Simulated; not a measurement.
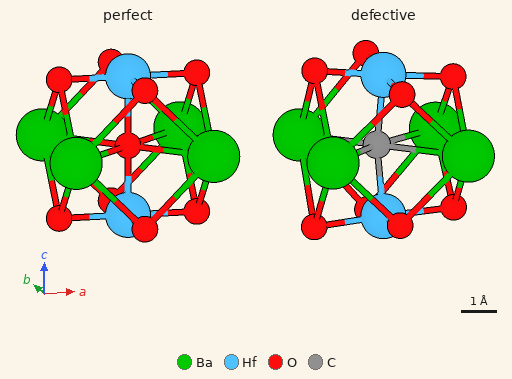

Left: perfect BaHfO3. Right: the same region with one point defect, after relaxing the atoms in a supercell of 40 sites. Style: ball-and-stick. Shown: the atoms within 3.8 Å of one point, slightly off an axis.

Method: DFT, PBEsol, PAW, plane waves. Settings: plane-wave cutoff 420 eV; k-point mesh 1 × 1 × 1; mesh shifted by (0.25, 0.25, 0.25); collinear spin. Fermi-Dirac smearing of 0.01 eV. A uniform background neutralises the charged cell. The axes drawn are those of the host's conventional cell.

Which defect is it?

An oxygen atom is replaced by carbon.

The charge state of the cell is −1.

What does the relaxation do around it?

In the host the O atom has 2 Hf at 2.08 Å; the C atom ends with 2 Hf at 2.13 Å. Of the host's atoms, an oxygen atom moves furthest from its site, by 0.34 Å. The C atom itself moves about 0.24 Å from where it was put, the exact value depending on how a shift of the host is counted. The cell's net moment is 1.00 μB.

Limits of the set-up: the periodic images lie only 8.3 Å apart, so the values are limited by the cell's size; the cell is charged, on a uniform background, and energies carry no finite-size correction.

Time and hardware: the PBEsol relaxation behind this (40 atoms in its input) took 17 s (wall time) on one NVIDIA GB200 GPU, with 8 threads of Arm Neoverse V2. Command: `dft run in.yaml --threads 8 --pin off --max-ram 118750MiB --runs-dir r --events-out ev --progress --plain --backend cuda --devices 0, --max-vram 170GiB`. The machine was shared, and the program was a development build.
